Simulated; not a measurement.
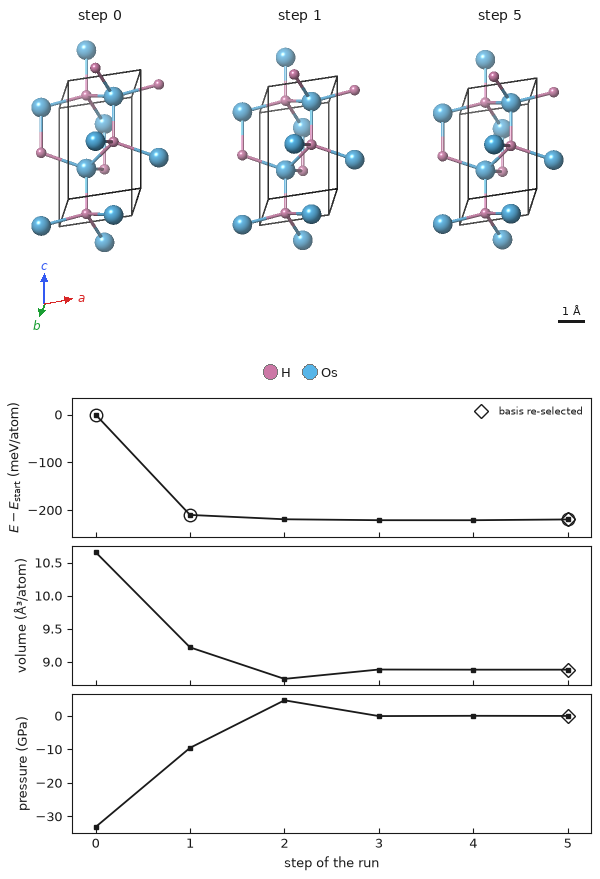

Frames of a relaxation of a crystal of HOs (built on the wurtzite_186 type) (coarse preliminary run), marked on the history of the run. A ball-and-stick model of the cell of the calculation, seen from a free direction.

Case: wurtzite type (P6_3mc, No. 186).

Theory: DFT PBE, scalar-relativistic, plane waves, PAW. (plane-wave cutoff 420 eV; k-point mesh 6 × 6 × 4; occupations gaussian; smearing width 0.1 eV; no spin polarisation; cell and atoms relaxed; force threshold 0.04 eV/Å; at most 70 steps)

> What happens along the run?

After 4 accepted moves (5 points after the start) the energy has fallen by 219 meV per atom. Largest force component: 0.014 eV/Å at the start, 0.00035 eV/Å at the end. The pressure goes from −33.14 to −0.03 GPa. At 1 point the geometry stayed and the basis and grid were re-selected for the new cell (energy shift of 1.6 meV per atom at most each time). The largest moves relative to the cell, 0.011 Å, are those of H and Os atoms. By element the largest moves are H 0.011 Å, Os 0.011 Å. The volume changes by −16.7 %, with a = b 3.133 → 2.957 Å (−5.6 %), c 5.017 → 4.692 Å (−6.5 %). Near-neighbour distances that change, for instance: H–Os 1.903 → 1.788 Å, H–Os 1.917 → 1.816 Å. The space group stays P6_3mc (No. 186). Cost: 9.3 s on 1 thread of Arm Neoverse V2, on a shared host, peak memory 0.3 GiB. Energy changes below include the shifts from bases selected anew. From step 0 to 1: volume −13.5 %, energy −210 meV per atom. From step 1 to 5: volume −3.7 %, energy −9.5 meV per atom.
